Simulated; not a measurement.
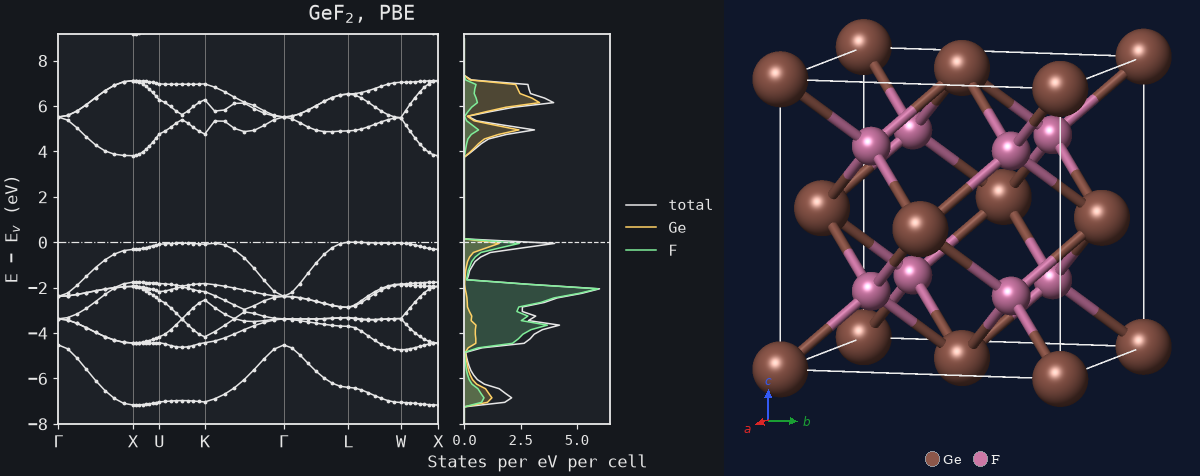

Band structure and density of states, beside the structure. Energies are counted from the top of the valence band. The path runs straight from each named point to the next. The partial curves are projected on Löwdin-orthogonalised atomic shells.

The material is GeF2, space group Fm-3m, 3 atoms in the cell; a = 3.92 Å, b = 3.92 Å, c = 3.92 Å, α = 60.00°, β = 60.00°, γ = 60.00°.

Level of theory: DFT, PBE, PAW with the program's default frozen-core files, scalar-relativistic, no spin polarisation, 11×11×11 k mesh, Fermi-Dirac smearing of 0.03 eV.

Question: What does the band structure say about the gap?

Answer: The material is gapped. The gap along this path is 3.81 eV and indirect, from the valence-band top at L to the conduction-band bottom at X; the smallest direct gap is 4.13 eV, at X.

Question: How many bands meet at the valence-band top?

Answer: The top valence level at L is a single band, not degenerate (spin aside).

Question: How wide is the upper valence band?

Answer: The upper group of valence states starts about 7.1 eV under the valence-band top, with a gap beneath it; it holds about 14 electrons a cell.

Question: What are the direct gaps at W, U and Γ?

Answer: The direct gaps are 5.53 eV at W, 4.85 eV at U and 7.90 eV at Γ.

The run behind this (3 atoms in its input) needed 16 s of wall time on one thread (processor not recorded). Command: `dft run input.yaml --threads 1 --pin off --max-ram 3072MiB --backend cpu --events-out ev --progress --plain --runs-dir out`. The program was a development build.
